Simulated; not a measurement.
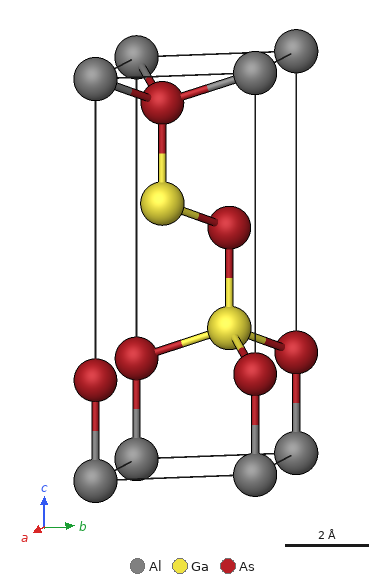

Shown here is a ball-and-stick view of the crystal, taken slightly off an axis. The conventional unit cell is drawn as a box.

AlGa₂As₃, space group P3m1 (No. 156), a = 4.01 Å, b = 4.01 Å, c = 9.81 Å, α = 90.00°, β = 90.00°, γ = 120.00°.

The calculation used difference of finished runs, DFT, HSE06, plane waves, PAW, with plane waves up to 420 eV.

Question: Metal or not?

Answer: A semiconductor at this level, with a gap of 1.65 eV.

Its origin is a structure type filled with these elements by a generator (whether the compound takes this form wasn't checked). Earlier steps of the study may have refined or changed the cell and positions. A calculation with the program used it as input.
